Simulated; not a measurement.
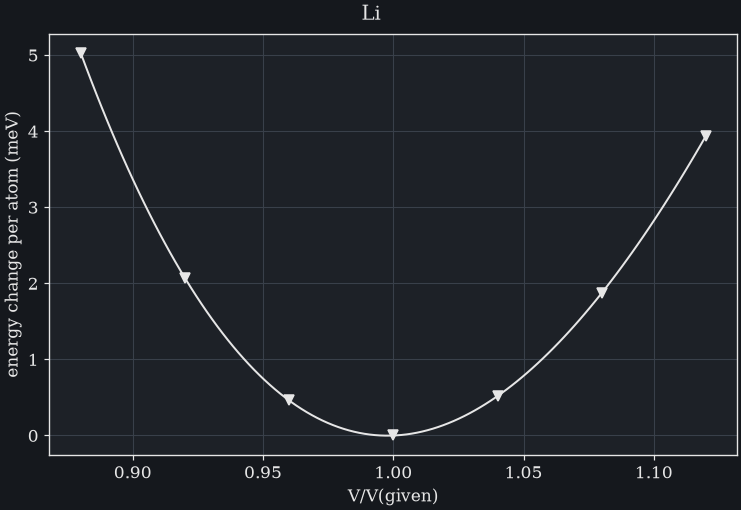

Plotted: energy change per atom against V/V(given) for Li, space group Fd-3m (No. 227).

Starting cell:
```cif
data_structure
_symmetry_space_group_name_H-M 'P 1'
_symmetry_Int_Tables_number 1
_cell_length_a 4.2941
_cell_length_b 4.2941
_cell_length_c 4.2941
_cell_angle_alpha 60.000
_cell_angle_beta 60.000
_cell_angle_gamma 60.000
_cell_volume 55.99
loop_
_atom_site_label
_atom_site_type_symbol
_atom_site_fract_x
_atom_site_fract_y
_atom_site_fract_z
_atom_site_occupancy
Li1 Li 0.12500 0.12500 0.12500 1
Li2 Li 0.87500 0.87500 0.87500 1
```

Computed with an electronic-structure code: plane-wave DFT, scalar-relativistic PAW made under PBE with cores redone for the functional, no dispersion; the given relaxed cell is scaled uniformly, energy at zero smearing counts from the unscaled cell, pressure at the given Fermi-Dirac smearing is positive in compression. Level: BLYP, no spin polarisation.

wave cutoff 420 eV; smearing width 0.1 eV; k mesh 10×10×10.

V(given) is 27.99 Å³/atom.

From this curve and the settings, what does the calculation give for the pressure at the same points?

The pressure falls from 0.59 GPa at V/V(given) 0.88 to −0.30 GPa at 1.12, and changes sign near 1.01.

| V/V(given) | pressure (GPa) |
| --- | --- |
| 0.88 | 0.59 |
| 0.92 | 0.38 |
| 0.96 | 0.19 |
| 1.00 | 0.04 |
| 1.04 | −0.09 |
| 1.08 | −0.21 |
| 1.12 | −0.30 |

Run times: 7 timed runs behind this (BLYP equation of state; inputs of 2 atoms) needed 0.63 to 0.85 s of wall time each (median 0.68 s), on 2 threads of Arm Neoverse V1. The hosts were shared, and the program was a development build.
